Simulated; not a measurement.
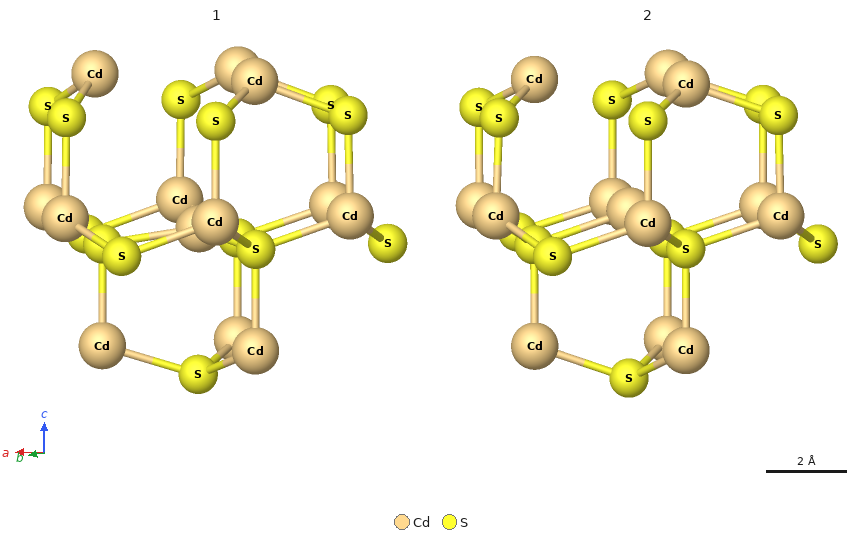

Two geometries of a defect cell of composition Cd48S47 (cell charge +1), drawn at one scale. One is the start of a relaxation, the other its converged end. A ball-and-stick model of the atoms within 5.0 Å of the atom that moves most (axes of the cell of the calculation (origin shifted)), seen from a free direction.

All numbers below come from DFT, PBEsol, PAW, plane waves. (plane-wave cutoff 420 eV; k-point mesh 1 × 1 × 1; mesh shifted by (0.25, 0.25, 0.25); collinear spin; atoms relaxed in a fixed cell; force threshold 0.03 eV/Å; at most 80 steps)

Which of the two is the end point?

Structure 1 is the relaxed one. The energy falls by 0.556 eV per cell of the calculation in 8 geometry steps. The largest force component goes from 0.58 to 0.021 eV/Å. A Cd atom moves most: 0.44 Å along −c. Largest moves by element: Cd 0.44 Å, S 0.12 Å. The cell stays as it was. Near-neighbour distances that change, for instance: Cd–S 2.563 → 2.461 Å, Cd–S 2.548 → 2.454 Å, Cd–S 2.460 → 2.531 Å, Cd–S 2.524 → 2.455 Å. Bond angles that change, for instance: Cd–S–Cd 108.8° → 98.9°, Cd–S–Cd 108.2° → 98.9°, S–Cd–S 108.3° → 117.3°. The run took 18 s on 1 × NVIDIA GB200 with 8 threads of Arm Neoverse-V2, peak memory 2.7 GiB.

Limits of the set-up: the cell is charged, on a uniform background, and energies carry no finite-size correction.
